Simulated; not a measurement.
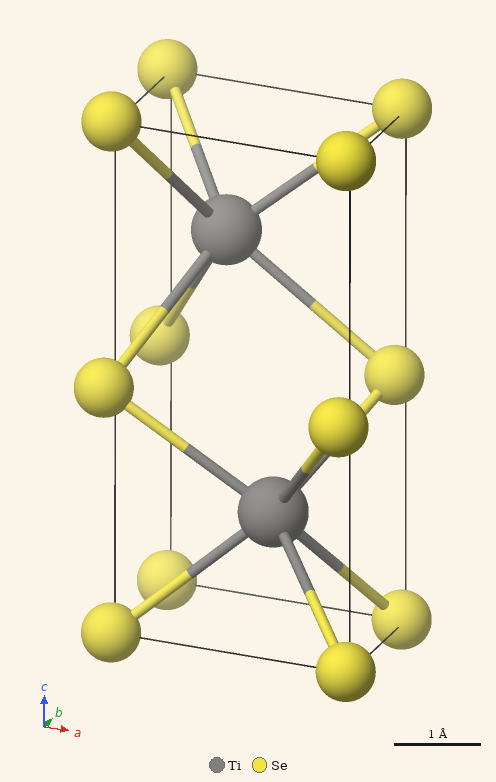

Ball-and-stick drawing of the structure, looking slightly off an axis. The unit cell is drawn as a box. Cell: a = 3.62 Å, b = 3.62 Å, c = 6.07 Å, α = 89.74°, β = 91.07°, γ = 120.12°.

The picture shows a known structure type with the cell strained and the atoms shaken on purpose; the geometry isn't optimised. It was run through an electronic-structure code as a DFT input.

### State composition, symmetry and coordination.

It has the composition TiSe. Space group: P1, with no symmetry beyond the lattice. It is a distorted form of a primitive hexagonal structure, space group P6_3/mmc (No. 194) within 0.45 Å: anti-NiAs type. Counting shared atoms by their share gives 2 Ti, 2 Se, or 4 atoms. Ti is surrounded by six Se in a distorted trigonal prismatic arrangement at about 2.4 to 2.7 Å. Each Se atom is coordinated by six Ti in a distorted octahedral arrangement at about 2.4 to 2.7 Å. The bonds build a three-dimensional framework.

Calculation details: DFT, PAW plane waves, r2SCAN; a kinetic-energy cutoff of 500 eV, k-points about 0.35 Å⁻¹ apart, Fermi-Dirac smearing of 0.1 eV, collinear spins.

### Which atoms carry magnetic moments in this run, and how do they order?

The state reached is ferromagnetic. Sizes: Ti 0.4 to 0.7 μB; net moment 1.3 μB in the run's cell of 4 atoms.

### What is the electronic character?

A metal: bands cross the Fermi level.

### Give the Bader charge of each element.

Ti +1.36 e; Se -1.36 e.

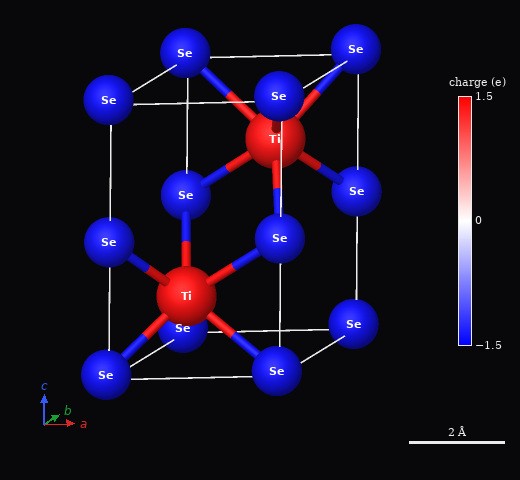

The atoms coloured by those charges. The run's cell of 4 atoms is drawn in a reduced setting, so axes and origin can differ from the first picture.

### Does the calculation find this structure at rest?

No. The largest force is 1.76 eV/Å, on Se. The pressure is 8.4 GPa, so the cell would expand. The stress isn't hydrostatic: its largest component is 21.0 GPa in size.

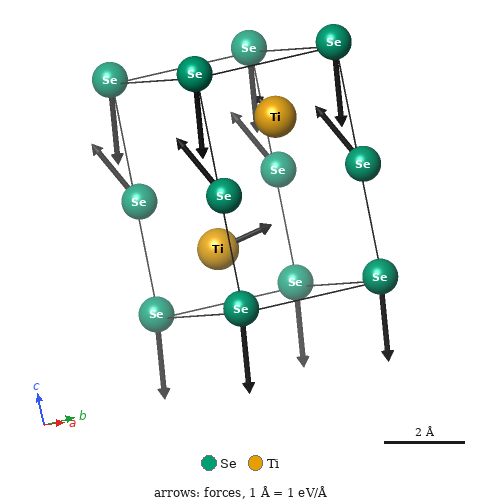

The forces as arrows. The run's cell of 4 atoms is drawn in a reduced setting, so axes and origin can differ from the first picture.

Cost: the run behind this (4 atoms in its input) took 3 min on one thread (processor not recorded). The program was a development build.
